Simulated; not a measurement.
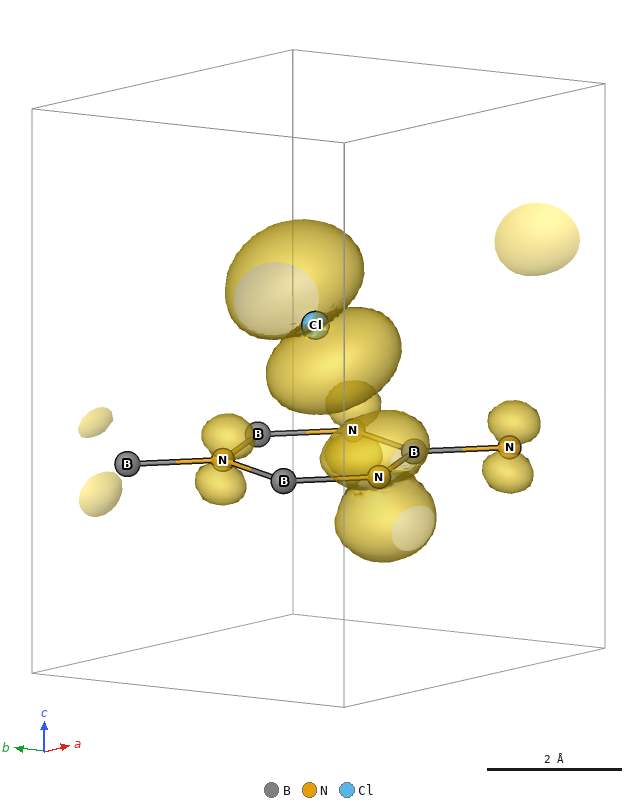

Figure. B4N4Cl (slab). Isosurface of the spin density (up minus down) at +0.015 e/Å³ (yellow), seen at an oblique angle. Sticks mark near contacts.

A point of a scan over the structure, not its minimum; not relaxed (largest force 1.2 eV/Å); PAW files of the earlier set (soft_1); spin-polarised.

The calculation used DFT PBE+D3(BJ), scalar-relativistic, plane waves, PAW.

In a PAW calculation such maps are meaningful between the atoms, not at the nuclei.

Q: Which atoms carry the moments, and with what signs?

A: The spin density sits on Cl: +0.5 μB in one cell of 9 atoms, with smaller moments on other sites: N (up to +0.13 μB): with much of the spin spread outside that site. The cell of the calculation (9 atoms) carries 1.0 μB of net spin moment.

The PBE+D3(BJ) single point behind this (9 atoms in its input) took 48 s of wall time on one thread of Arm Neoverse V1, with a peak memory of 0.59 GiB. The host was shared, and the program was a development build.
